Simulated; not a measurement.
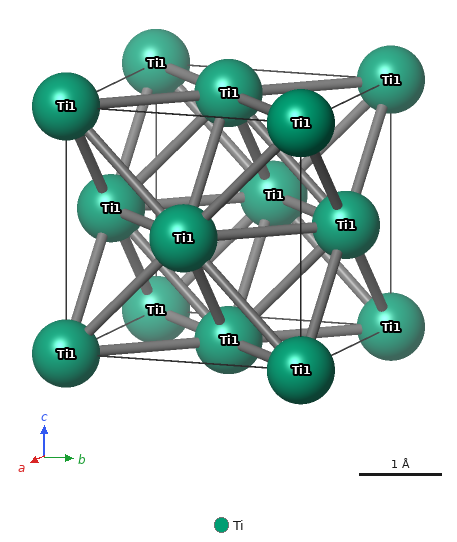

The structure as given in the input (ball-and-stick view of the cell 4 times as large as that of the calculation, set on its symmetry axes, seen slightly off an axis; atoms are numbered from 1 in the order of the input). An atom can appear more than once, as a periodic image. Near neighbours in the periodic cell (some may lie outside the picture): Ti has 12 Ti at 2.17 Å.

## Ti: a changed input and its effect

System: Ti (Fm-3m, 1 atom in the cell).
Method of run A: DFT, LDA, PAW with the program's default frozen-core files, scalar-relativistic, no spin polarisation.

Its volume is 0.45 times that of the source entry. Text and figures count atoms from 1; the logs count them from 0 in places.

## Input file, run A
```yaml
crystal:
  lattice:
    - [0.0, 1.5344144392, 1.5344144392]
    - [1.5344144392, 0.0, 1.5344144392]
    - [1.5344144392, 1.5344144392, 0.0]
  atoms:
    - { symbol: Ti, position: [0.0, 0.0, 0.0] }
kpoints:
  mp_grid: { grid: [18, 18, 18] }
  band_path:
    path:
      - [0.0, 0.0, 0.0]
      - [0.5, 0.0, 0.5]
      - [0.625, 0.25, 0.625]
      - [0.375, 0.375, 0.75]
      - [0.0, 0.0, 0.0]
      - [0.5, 0.5, 0.5]
      - [0.5, 0.25, 0.75]
      - [0.5, 0.0, 0.5]
    npoints: 8
scf:
  occupations: { method: fermi_dirac, width: 0.1 }
hamiltonian:
  xc: lda
  pseudopotentials: { kind: paw }
output:
  forces: true
  stress: true
  eigenvalues: true
  populations: true
  dos: { projected: true, de: 0.2, e_range: [-14, 8] }
```

Command:
```bash
dft run input.yaml --threads 1 --pin off --max-ram 2048MiB --backend cpu --events-out ev --progress --plain --runs-dir out
```

Hardware: 1 thread of Arm Neoverse V1, 112 GiB of memory available, shared host.

## Output, shortened to warnings, some set-up lines, iterations and results (run A)
```
Basis set: ecut = 420 eV, 137 PW (Γ)
Symmetry: 48 space group operations
k-points: 195 of 5832
Initial density: superposition of atomic densities (neutral atoms: chi_scale 0, normalization atom), corrected by the library's trained network
[...]
SCF iter   1: F=—  HF=-2448.286848 eV  |F-HF|=—  |Δ(HF+E_count)|=         —  Δρ=3.95e-1  dr2=7.20e0  ethr=1.77e-3  ⟨swp⟩=3.7  Hψ=9926  notcnv=0
SCF iter   2: F=—  HF=-2445.149347 eV  |F-HF|=—  |Δ(HF+E_count)|=    3.14e0  Δρ=7.64e-2  dr2=1.55e-1  ethr=1.77e-3  ⟨swp⟩=3.2  Hψ=6217  notcnv=0
SCF iter   3: F=—  HF=-2445.097706 eV  |F-HF|=—  |Δ(HF+E_count)|=   5.16e-2  Δρ=2.99e-2  dr2=1.95e-2  ethr=1.29e-3  ⟨swp⟩=2.0  Hψ=2709  notcnv=0
SCF iter   4: F=—  HF=-2445.090536 eV  |F-HF|=—  |Δ(HF+E_count)|=   7.17e-3  Δρ=1.22e-3  dr2=5.91e-5  ethr=1.62e-4  ⟨swp⟩=2.0  Hψ=3100  notcnv=0
SCF iter   5: F=—  HF=-2445.090557 eV  |F-HF|=—  |Δ(HF+E_count)|=   2.16e-5  Δρ=2.12e-4  dr2=1.79e-6  ethr=4.92e-7  ⟨swp⟩=2.5  Hψ=2901  notcnv=0
SCF iter   6: F=-2445.090557 eV  HF=-2445.090557 eV  |F-HF|=7.23e-9  |Δ(HF+E_count)|=   6.88e-7  Δρ=2.29e-5  dr2=1.85e-8  ethr=8.33e-10  ⟨swp⟩=5.7  Hψ=10759  notcnv=0
SCF 1 converged in 6 iterations: F = -2445.090557 eV  dr2 = 1.85e-8
NSCF: frozen V_eff on 57 k-points
SCF converged after 6 iterations
Free energy (F): -2445.090557 eV
Harris-Foulkes:  -2445.090557 eV  (|F-HF|=7.23e-9)
Internal energy: -2445.073753 eV  (E = F + TS)
E sigma→0 (E₀):  -2445.082155 eV
Entropy (-TS):   -0.016804 eV (-16.804 meV/atom)
Fermi energy:    33.583239 eV
--- Per-component energies (eV) ---
  E_band       = 84.992919
  E_kinetic    = 308.663574
  E_local      = -300.775258  (includes V_loc(G=0)·N_el)
  E_nonlocal   = 22.741604
  E_hartree    = 187.810013
  E_xc         = -105.407545
  E_vxc        = -133.181562  (∫ρ·V_xc dr)
  E_paw        = -1009.480425  (= ΣΔE_a)
  E_vpaw       = -188.078712  (= ΣTr[D̂ρ^β])
  E_aug_tail   = 0.000119  (compensation charges beyond the density's cutoff)
  E_ewald      = -1548.951784
  E_core_change = 0.325950  (= ΣΔE_core)
  E_smearing   = -0.016804  (= −TS)
  E_closure    = 0.000000  (closes the sum)
  Σ components = -2445.090557   (vs F -2445.090557, Δ=0.00e0)
--- Forces (eV/Å), atoms counted from 1 ---
  atom   1  Ti    -0.00000000    -0.00000000     0.00000000
  max |Σ_I F_I| component: 2.16e-32 eV/Å
--- Stress (GPa, compression-positive) ---
      325.253404      -0.000000       0.000000
        0.000000     325.253404      -0.000000
        0.000000       0.000000     325.253404
  P = ⅓ Tr σ = 325.2534 GPa (3252.534 kbar)
--- Löwdin populations: 1 site ---
  site symbol       q [e]
     0     Ti     11.9511
  spilling = 0.004077 (of n_electrons = 12.000000)
```

The input of run B differs as follows (lines with − go, lines with + come):
```diff
+  eigensolver: { kind: davidson }
+  hubbard: { sites: [{ species: Ti, l: d, u_eff: 3.0 }], double_counting: fll }
+  dispersion: d4
-  dos: { projected: true, de: 0.2, e_range: [-14, 8] }
+  write_density: true
+  write_potential: true
+  elf: true
+  volumetric_format: npy
```

What does this change do to the results?

The total energies belong to different models, so their difference says nothing on which is more stable or more accurate. The pressure goes from 325.25 to 324.65 GPa. The number of SCF iterations is the same. On the same kind of shared host run B took about 2.5 times as long.

## Output, shortened to warnings, some set-up lines, iterations and results (run B)
```
Warning: the engine holds no damping parameters fitted to this dispersion correction and functional, so the run takes those fitted to pbe (hamiltonian.dispersion, under Limitations)
Basis set: ecut = 420 eV, 137 PW (Γ)
Symmetry: 48 space group operations
k-points: 195 of 5832
Initial density: superposition of atomic densities (chi_scale 0.1, normalization cell)
[...]
SCF iter   1: F=—  HF=-2441.300504 eV  |F-HF|=—  |Δ(HF+E_count)|=         —  Δρ=3.46e-2  dr2=4.50e-2  ethr=3.90e-4  ⟨swp⟩=3.2  Hψ=10527  notcnv=0
SCF iter   2: F=—  HF=-2441.798320 eV  |F-HF|=—  |Δ(HF+E_count)|=   4.98e-1  Δρ=1.22e-2  dr2=2.89e-3  ethr=2.43e-5  ⟨swp⟩=2.0  Hψ=8595  notcnv=0
SCF iter   3: F=—  HF=-2441.998138 eV  |F-HF|=—  |Δ(HF+E_count)|=   2.00e-1  Δρ=1.15e-2  dr2=5.25e-3  ethr=2.41e-5  ⟨swp⟩=3.9  Hψ=5337  notcnv=0
SCF iter   4: F=—  HF=-2441.995011 eV  |F-HF|=—  |Δ(HF+E_count)|=   3.13e-3  Δρ=1.39e-3  dr2=7.86e-5  ethr=2.41e-5  ⟨swp⟩=4.0  Hψ=5821  notcnv=0
SCF iter   5: F=—  HF=-2441.994977 eV  |F-HF|=—  |Δ(HF+E_count)|=   3.45e-5  Δρ=6.18e-5  dr2=9.08e-8  ethr=6.55e-7  ⟨swp⟩=2.0  Hψ=6644  notcnv=0
SCF iter   6: F=-2441.994977 eV  HF=-2441.994977 eV  |F-HF|=7.13e-10  |Δ(HF+E_count)|=   7.49e-9  Δρ=5.72e-6  dr2=4.10e-10  ethr=7.57e-10  ⟨swp⟩=3.0  Hψ=3862  notcnv=0
SCF 1 converged in 6 iterations: F = -2441.994977 eV  dr2 = 4.10e-10
  Residual-converged pass: ⟨swp⟩=5.0  Hψ=6445  notcnv=0  max |occ|·‖R‖ = 9.9e-9 eV (tolerance 1.0e-8 eV)  dr2=4.04e-10  dr2_onsite=1.14e-9  max |Δocc| = 1.2e-9
NSCF: frozen V_eff on 57 k-points
SCF converged after 6 iterations
Free energy (F): -2441.994977 eV
Harris-Foulkes:  -2441.994977 eV  (|F-HF|=7.13e-10)
Internal energy: -2441.978845 eV  (E = F + TS)
E sigma→0 (E₀):  -2441.986911 eV
Entropy (-TS):   -0.016132 eV (-16.132 meV/atom)
Fermi energy:    33.867630 eV
--- Per-component energies (eV) ---
  E_band       = 86.094392
  E_kinetic    = 308.733484
  E_local      = -300.379055  (includes V_loc(G=0)·N_el)
  E_nonlocal   = 22.501468
  E_hartree    = 187.541313
  E_xc         = -105.466152
  E_vxc        = -133.255494  (∫ρ·V_xc dr)
  E_hubbard    = 3.553261  (on-site DFT+U / exact-exchange correction)
  E_vhub       = 1.323444  (the Hubbard potential's part of the band-sum identity)
  E_paw        = -1009.377105  (= ΣΔE_a)
  E_vpaw       = -187.912105  (= ΣTr[D̂ρ^β])
  E_aug_tail   = 0.000118  (compensation charges beyond the density's cutoff)
  E_ewald      = -1548.951784
  E_disp       = -0.460343  (pairwise vdW)
  E_core_change = 0.325950  (= ΣΔE_core)
  E_smearing   = -0.016132  (= −TS)
  E_closure    = 0.000000  (closes the sum)
  Σ components = -2441.994977   (vs F -2441.994977, Δ=0.00e0)
--- Forces (eV/Å), atoms counted from 1 ---
  atom   1  Ti    -0.00000000    -0.00000000    -0.00000000
  max |Σ_I F_I| component: 3.08e-32 eV/Å
--- Stress (GPa, compression-positive) ---
      324.649430      -0.000000       0.000000
       -0.000000     324.649430       0.000000
       -0.000000      -0.000000     324.649430
  P = ⅓ Tr σ = 324.6494 GPa (3246.494 kbar)
Occupation matrices written to [file]
--- Löwdin populations: 1 site ---
  site symbol       q [e]
     0     Ti     11.9504
  spilling = 0.004131 (of n_electrons = 12.000000)
```

## The two runs side by side

| quantity | run A | run B |
| --- | --- | --- |
| outcome | converged | converged |
| free energy per atom (eV) | −2445.0906 | −2441.9950 |
| energy per atom, smearing taken to zero (eV) | −2445.0822 | −2441.9869 |
| pressure (GPa) | 325.25 | 324.65 |
| largest force (eV/Å) | 0.000 | 0.000 |
| SCF iterations | 6 | 6 |
| irreducible k-points | 195 | 195 |
| plane waves at Γ | 137 | 137 |
| wall time (shared host) | 2.2 s | 5.5 s |

For both runs: The cell is under a pressure of 325 GPa at this level, so it is not at its volume of zero pressure. For run B: Warnings: the dispersion correction has no parameters fitted for this combination and takes those fitted for PBE.
